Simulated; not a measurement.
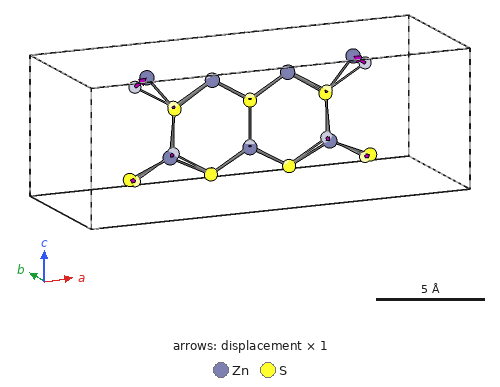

This is a relaxation of a wire of composition ZnS. The starting structure is drawn faded, the final one solid; purple arrows show the displacements, at their true length.

The picture is a ball-and-stick view of the cell of the calculation, with the vacuum cut short, seen slightly off an axis.

Case: armchair ribbon, 7 formula units a period.

Level of theory: DFT PBE, scalar-relativistic, plane waves, PAW. Set-up: plane-wave cutoff 420 eV; k-point mesh 1 × 1 × 5; occupations gaussian; smearing width 0.05 eV; no spin polarisation; cell relaxed at fixed a, b, alpha, beta, gamma; force threshold 0.02 eV/Å; at most 45 steps.

Q: Atoms of which element are displaced furthest, and by how much?

A: Zinc: up to 0.73 Å, against 0.27 Å for sulfur.

Q: What did the optimiser do to the structure, and how much energy did it gain?

A: The largest moves relative to the centre of the atoms, 0.73 Å, are those of Zn atoms. Largest moves by element: Zn 0.73 Å, S 0.27 Å. Along the periodic axis the drawn cell goes c 6.731 → 6.723 Å (−0.1 %). Among the contacts that change: S–Zn 2.244 → 2.121 Å, S–Zn 2.244 → 2.159 Å, S–Zn 2.244 → 2.303 Å, S–Zn 2.244 → 2.215 Å. Bond angles that change, for instance: S–Zn–S 120.0° → 163.6°, Zn–S–Zn 120.0° → 88.6°, Zn–S–Zn 120.0° → 98.6°. Over 6 accepted moves (7 points after the start) the energy falls by 1.837 eV per cell of the calculation. Largest force component: 1.4 eV/Å at the start, 0.0086 eV/Å at the end. The SCF was repeated once at an unchanged geometry on a basis and grid sized afresh for the cell, which shifted the energy by 0.1 meV per cell of the calculation at most.

Run time: the PBE cell relaxation behind this (14 atoms in its input) took 68 s (wall time) on 4 threads of Intel Xeon Platinum 8488C (Sapphire Rapids), with a peak memory of 1.7 GiB. The command was `dft run input.yaml --threads 4 --pin off --max-ram 11264MiB --backend cpu --events-out ev --progress --plain --runs-dir out`. The host was shared, and the program was a development build.
